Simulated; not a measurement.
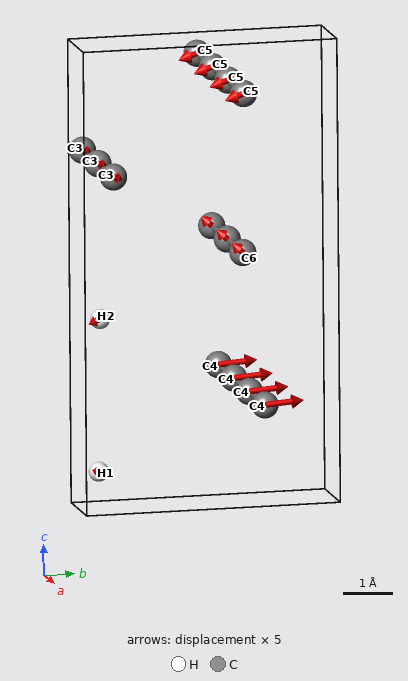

This is a relaxation of a crystal of HC2 (a generated structure, set up in P1) (coarse preliminary run). The starting structure is drawn; red arrows show the displacements (the part carried along by the change of the cell is left out), magnified 5 times.

The picture is a ball-and-stick view of the cell of the calculation, seen slightly off an axis.

Level of theory: DFT PBE+D3(BJ), scalar-relativistic, plane waves, PAW.

Input
```yaml
crystal:
  lattice:
    - [1.2709341919, 0.0, 0.0]
    - [-0.0037338631, 5.4253341661, 0.0]
    - [-0.2842441325, -0.046310443, 9.7830564601]
  atoms:
    - { symbol: H, position: [0.6184754546, 0.0720595, 0.0827841046] }
    - { symbol: H, position: [0.6032177728, 0.082481887, 0.4113021082] }
    - { symbol: C, position: [0.7892342088, 0.0677771344, 0.7523665664] }
    - { symbol: C, position: [0.028120739, 0.6433001634, 0.250521452] }
    - { symbol: C, position: [0.9975969863, 0.5699766333, 0.9233408512] }
    - { symbol: C, position: [0.9633548385, 0.5644046819, 0.5796849175] }
basis:
  ecutwfc: 420
kpoints:
  mp_grid: { grid: [12, 4, 2] }
hamiltonian:
  xc: pbe
  dispersion: d3bj
scf:
  occupations: { method: gaussian, width: 0.1 }
  lower_state_search: "off"
output:
  forces: true
  stress: true
  eigenvalues: true
relax:
  adjacent_minimum: "off"
  f_tol: 0.04
  max_steps: 70
  cell: { stress_tol: 0.4 }
```

Command:
```bash
dft run input.yaml --threads 1 --pin off --max-ram 2560MiB --backend cpu --events-out ev --progress --plain --runs-dir out
```

### Which element moves most?

Carbon: up to 0.17 Å, against 0.05 Å for hydrogen.

### What happened in the run?

The atom that moves furthest relative to the cell is C4 (0.17 Å roughly along +b). Largest moves by element: C 0.17 Å, H 0.05 Å. The volume changes by −7.2 %, with a 1.271 → 1.273 Å (+0.1 %), b 5.425 → 5.246 Å (−3.3 %), c 9.787 → 9.400 Å (−4.0 %), α 90.3° → 89.9°, β 91.7° → 94.2°, γ 90.0° → 90.6°. The space group stays P1 (No. 1). The energy falls by 54.3 meV per cell of the calculation in 4 accepted moves (6 points after the start). Largest force component: 0.062 eV/Å at the start, 0.0037 eV/Å at the end. The pressure goes from −0.48 to −0.17 GPa. The line search rejected the trial step at point 2 of the run, counted from 0. At 1 point the geometry stayed and the basis and grid were re-selected for the new cell (energy shift of 8.1 meV per cell of the calculation at most each time). The run took 86 s on 1 thread of Intel(R) Xeon(R) Processor @ 2.50GHz (Skylake/Cascade Lake), with other jobs on the host, peak memory 0.39 GiB.

Limits of the set-up: the k-point mesh may be coarse for a cell with partly filled bands.
